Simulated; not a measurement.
# Band-structure calculation, with input and output: GaN (part 2 of 2)

The same run, continued: GaN (P6₃mc, 4 atoms in the cell); DFT, r2SCAN with spin-orbit coupling, plane waves, PAW; cutoff 500 eV, 12×12×6 k-mesh, fixed occupations. The structure was built on a prototype by a generator. The geometry comes from this level: r2SCAN (a point of a series of strains).

Geometry of the input (Å; fractional positions):
```
3.1831  0.0000  0.0000
-1.5916  2.7567  0.0000
0.0000  0.0000  5.1836
Ga 0.3333  0.6667  -0.0009
Ga 0.6667  0.3333  0.4991
N  0.3333  0.6667  0.3759
N  0.6667  0.3333  0.8759
```

## File rho_z.tsv, continued
```
1.166316	2.131676e-1	0.000000e0	0.000000e0	0.000000e0	0.000000e0
1.295906	2.723037e-1	0.000000e0	0.000000e0	0.000000e0	0.000000e0
1.425497	3.594143e-1	0.000000e0	0.000000e0	0.000000e0	0.000000e0
1.555088	4.708801e-1	0.000000e0	0.000000e0	0.000000e0	0.000000e0
1.684678	5.884190e-1	0.000000e0	0.000000e0	0.000000e0	0.000000e0
1.814269	6.932459e-1	0.000000e0	0.000000e0	0.000000e0	0.000000e0
1.943859	7.866730e-1	0.000000e0	0.000000e0	0.000000e0	0.000000e0
2.073450	9.001160e-1	0.000000e0	0.000000e0	0.000000e0	0.000000e0
2.203041	1.115730e0	0.000000e0	0.000000e0	0.000000e0	0.000000e0
2.332631	1.524433e0	0.000000e0	0.000000e0	0.000000e0	0.000000e0
2.462222	2.016240e0	0.000000e0	0.000000e0	0.000000e0	0.000000e0
2.591813	2.193333e0	0.000000e0	0.000000e0	0.000000e0	0.000000e0
2.721403	1.813021e0	0.000000e0	0.000000e0	0.000000e0	0.000000e0
2.850994	1.154419e0	0.000000e0	0.000000e0	0.000000e0	0.000000e0
2.980585	6.281395e-1	0.000000e0	0.000000e0	0.000000e0	0.000000e0
3.110175	3.484636e-1	0.000000e0	0.000000e0	0.000000e0	0.000000e0
3.239766	2.273737e-1	0.000000e0	0.000000e0	0.000000e0	0.000000e0
3.369356	1.788502e-1	0.000000e0	0.000000e0	0.000000e0	0.000000e0
3.498947	1.663364e-1	0.000000e0	0.000000e0	0.000000e0	0.000000e0
3.628538	1.784695e-1	0.000000e0	0.000000e0	0.000000e0	0.000000e0
3.758128	2.131676e-1	0.000000e0	0.000000e0	0.000000e0	0.000000e0
3.887719	2.723037e-1	0.000000e0	0.000000e0	0.000000e0	0.000000e0
4.017310	3.594143e-1	0.000000e0	0.000000e0	0.000000e0	0.000000e0
4.146900	4.708801e-1	0.000000e0	0.000000e0	0.000000e0	0.000000e0
4.276491	5.884190e-1	0.000000e0	0.000000e0	0.000000e0	0.000000e0
4.406081	6.932459e-1	0.000000e0	0.000000e0	0.000000e0	0.000000e0
4.535672	7.866730e-1	0.000000e0	0.000000e0	0.000000e0	0.000000e0
4.665263	9.001160e-1	0.000000e0	0.000000e0	0.000000e0	0.000000e0
4.794853	1.115730e0	0.000000e0	0.000000e0	0.000000e0	0.000000e0
4.924444	1.524433e0	0.000000e0	0.000000e0	0.000000e0	0.000000e0
5.054035	2.016240e0	0.000000e0	0.000000e0	0.000000e0	0.000000e0
```

## File v_z.tsv
```
# z_ang	v_es[eV]	v_tot[eV]	b_x[eV]	b_y[eV]	b_z[eV]
# format = dft-planar-average/11
# xc	r2scan
# density_cutoff_ev	2000
# datasets	Ga=:simpson_from_first_knot:soft:shift=0	N=:simpson_from_first_knot:soft:shift=0
# lattice	3.183149376	-0.000000000	0.000000000
# lattice	-1.591574688	2.756688224	0.000000000
# lattice	0.000000000	0.000000000	5.183625229
# sites	4
# site	31	0.000000000	1.837792149	-0.004596896
# site	31	1.591574688	0.918896075	2.587215718
# site	7	0.000000000	1.837792149	1.948456357
# site	7	1.591574688	0.918896075	4.540268972
0.000000	2.803546e0	-1.047261e1	0.000000e0	0.000000e0	0.000000e0
0.129591	3.630190e0	-8.817267e0	0.000000e0	0.000000e0	0.000000e0
0.259181	4.227699e0	-7.323907e0	0.000000e0	0.000000e0	0.000000e0
0.388772	5.012148e0	-5.524058e0	0.000000e0	0.000000e0	0.000000e0
0.518363	6.090164e0	-3.348607e0	0.000000e0	0.000000e0	0.000000e0
0.647953	7.497006e0	-1.227440e0	0.000000e0	0.000000e0	0.000000e0
0.777544	9.104128e0	6.242318e-1	0.000000e0	0.000000e0	0.000000e0
0.907134	1.056322e1	2.286359e0	0.000000e0	0.000000e0	0.000000e0
1.036725	1.148715e1	3.048981e0	0.000000e0	0.000000e0	0.000000e0
1.166316	1.179644e1	2.784500e0	0.000000e0	0.000000e0	0.000000e0
1.295906	1.124719e1	1.574101e0	0.000000e0	0.000000e0	0.000000e0
1.425497	9.647652e0	-9.395034e-1	0.000000e0	0.000000e0	0.000000e0
1.555088	7.285978e0	-4.291842e0	0.000000e0	0.000000e0	0.000000e0
1.684678	4.501833e0	-7.911484e0	0.000000e0	0.000000e0	0.000000e0
1.814269	1.788597e0	-1.131422e1	0.000000e0	0.000000e0	0.000000e0
1.943859	-2.102176e-1	-1.391562e1	0.000000e0	0.000000e0	0.000000e0
2.073450	-1.096094e0	-1.520855e1	0.000000e0	0.000000e0	0.000000e0
2.203041	-8.703746e-1	-1.525428e1	0.000000e0	0.000000e0	0.000000e0
2.332631	1.656578e-1	-1.416731e1	0.000000e0	0.000000e0	0.000000e0
2.462222	1.544985e0	-1.235208e1	0.000000e0	0.000000e0	0.000000e0
2.591813	2.803546e0	-1.047261e1	0.000000e0	0.000000e0	0.000000e0
2.721403	3.630190e0	-8.817267e0	0.000000e0	0.000000e0	0.000000e0
2.850994	4.227699e0	-7.323907e0	0.000000e0	0.000000e0	0.000000e0
2.980585	5.012148e0	-5.524058e0	0.000000e0	0.000000e0	0.000000e0
3.110175	6.090164e0	-3.348607e0	0.000000e0	0.000000e0	0.000000e0
3.239766	7.497006e0	-1.227440e0	0.000000e0	0.000000e0	0.000000e0
3.369356	9.104128e0	6.242318e-1	0.000000e0	0.000000e0	0.000000e0
3.498947	1.056322e1	2.286359e0	0.000000e0	0.000000e0	0.000000e0
3.628538	1.148715e1	3.048981e0	0.000000e0	0.000000e0	0.000000e0
3.758128	1.179644e1	2.784500e0	0.000000e0	0.000000e0	0.000000e0
3.887719	1.124719e1	1.574101e0	0.000000e0	0.000000e0	0.000000e0
4.017310	9.647652e0	-9.395034e-1	0.000000e0	0.000000e0	0.000000e0
4.146900	7.285978e0	-4.291842e0	0.000000e0	0.000000e0	0.000000e0
4.276491	4.501833e0	-7.911484e0	0.000000e0	0.000000e0	0.000000e0
4.406081	1.788597e0	-1.131422e1	0.000000e0	0.000000e0	0.000000e0
4.535672	-2.102176e-1	-1.391562e1	0.000000e0	0.000000e0	0.000000e0
4.665263	-1.096094e0	-1.520855e1	0.000000e0	0.000000e0	0.000000e0
4.794853	-8.703746e-1	-1.525428e1	0.000000e0	0.000000e0	0.000000e0
4.924444	1.656578e-1	-1.416731e1	0.000000e0	0.000000e0	0.000000e0
5.054035	1.544985e0	-1.235208e1	0.000000e0	0.000000e0	0.000000e0
```

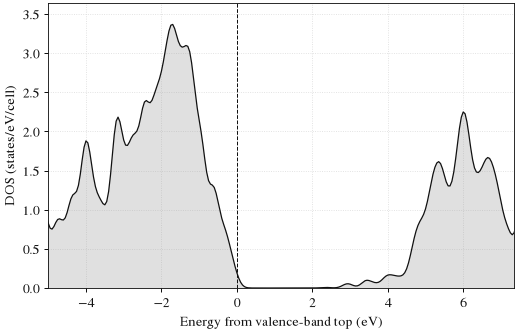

Figure 1. Density of states (the curve is built from the levels of the k mesh with Gaussians 0.3 eV wide, which also blur the band edges), with energies from the valence-band top. There is a gap of 2.35 eV on the k-point mesh. Small ripples come from the finite k-point mesh.

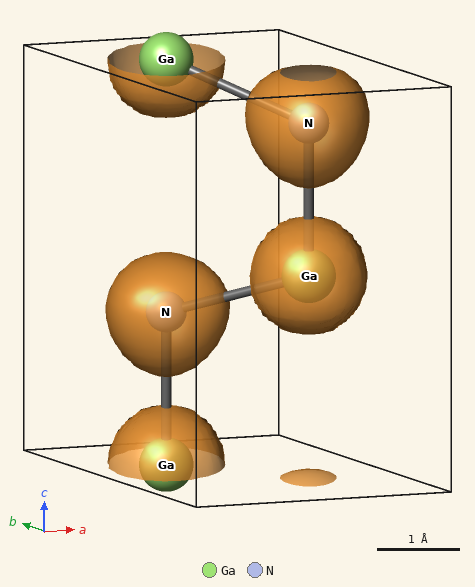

Figure 2. Isosurface of the valence pseudo-density at 1 e/Å³ (orange), seen at an oblique angle. Sticks mark near contacts. The outline is the cell set on symmetry axes. At this value the density breaks into separate islands; it holds about 70 % of the electrons treated as valence (semicore included). It is pinched off along the Ga–N (1.95 Å) contacts. On the grid the lowest density along these lines, outside the cores, is 0.73 e/Å³ (Ga–N, 1.95 Å). Core electrons are frozen (PAW), so the fields are smoothed inside the atomic spheres.

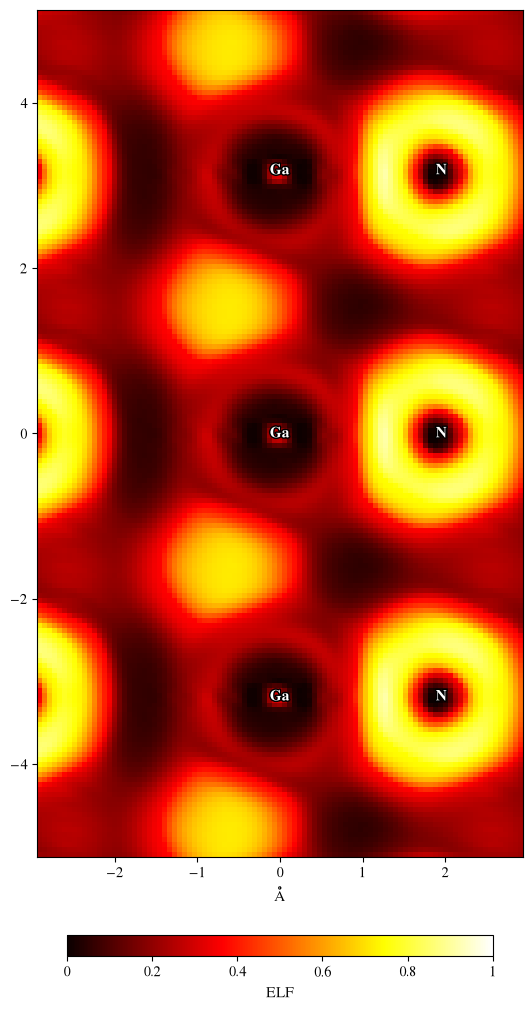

Figure 3. Electron localisation function on the (11̄0) plane of the conventional cell. The section cuts through Ga and N sites. Ga–N (1.95 Å): the ELF is about 0.50 at the midpoint.

## Key numbers

| quantity | value |
| --- | --- |
| outcome | converged |
| space group (tolerance 0.01 Å) | P6₃mc (186) |
| electrons treated | 36 |
| free energy | −8347.7870 eV |
| Fermi energy | 9.489 eV |
| gap on the k-point mesh | 2.35 eV |
| net moment of the cell | 0.00 μB |
| integrated absolute moment | 0.00 μB |
| pressure | −0.02 GPa |
| largest force (length of the vector) | under 0.001 eV/Å |
| wall time | 17 s (CPU time 24 s) |
| peak memory | 1.3 GiB |

Hardware used: one NVIDIA H100 GPU, with 2 threads of AMD EPYC 7R13 (Zen 3). The host was shared, and the program was a development build.
